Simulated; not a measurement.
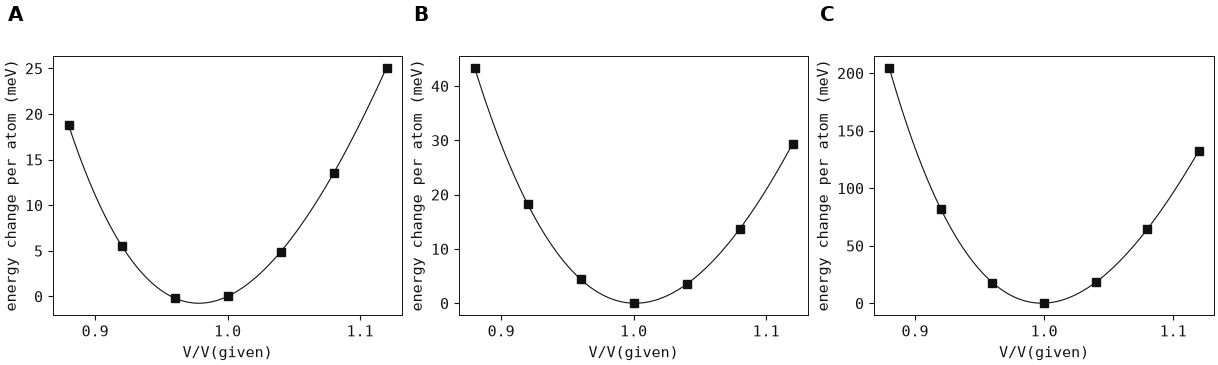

Each panel shows the energy change per atom against V/V(given) for one of these solids: Be, Pm-3m (No. 221), 10.2 Å³/atom; Ca, Pm-3m (No. 221), 43.1 Å³/atom; Rh, Im-3m (No. 229), 14.1 Å³/atom.

How it was computed, with an electronic-structure code: plane-wave DFT, scalar-relativistic PAW made under PBE with cores redone for the functional, no dispersion; the given relaxed cell is scaled uniformly, energy at zero smearing counts from the unscaled cell, pressure at the given Fermi-Dirac smearing is positive in compression. Level: r2SCAN, no spin polarisation.

Q: Match the panels to the solids.

A: A is Ca (energy change per atom from −0.20 meV to 25.08 meV, V0 42.18 Å³/atom, B0 12.1 GPa); B is Be (energy change per atom from 0.00 meV to 43.39 meV, V0 10.25 Å³/atom, B0 76.9 GPa); C is Rh (energy change per atom from 0 meV to 205 meV, V0 14.1 Å³/atom, B0 256 GPa).

Timing: 21 timed runs behind this (r2SCAN equation of state) took 1.8 to 8.9 s of wall time each (median 5.4 s), on one thread of Intel Xeon Platinum 8259CL (Skylake/Cascade Lake). The hosts were shared with other jobs. The program was a development build.
